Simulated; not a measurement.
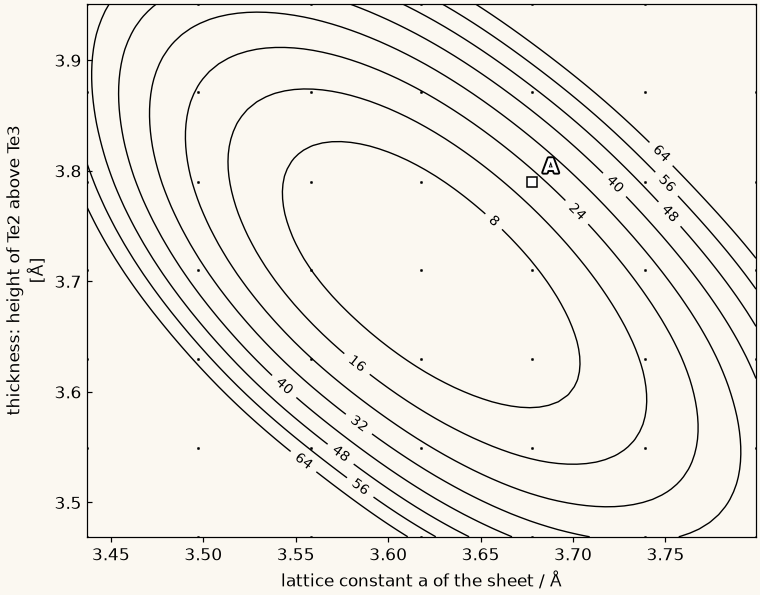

A two-dimensional sheet of TaTe₂ of the 1T type (3 atoms in the cell). The lattice constant and the thickness of a sheet are varied, nothing relaxed. The first coordinate is: lattice constant a of the sheet (both vectors scaled alike); the second: thickness: height of Te2 above Te3, all heights scaled alike. The grid has 7 × 7 points. Points are written as (first, second). Energies are in meV/atom, from the lowest grid point. Method: DFT PBE+D3(BJ), scalar-relativistic, plane waves, PAW. Settings: cutoff 420 eV, k-mesh 15×15×1, gaussian smearing 0.1 eV, no spin polarisation.

Drawn: contour lines labelled in meV/atom (none above 64), dots at the grid points, the point A. Between grid points the surface is interpolated.

Which way does the force act at A, and how strong is it?

A, at (3.678 Å, 3.790 Å), is not a stationary point. The computed force is 370 meV/atom for each Å towards smaller values of the first coordinate and 240 meV/atom for each Å towards smaller values of the second coordinate.

Run time: the run behind this (3 atoms in its input) took 11 min on one thread of Arm Neoverse V2. Launch command: `dft run input.yaml --threads 1 --pin off --max-ram 3072MiB --backend cpu --events-out ev --progress --plain --runs-dir out`. The host was shared with other jobs. The program was a development build.
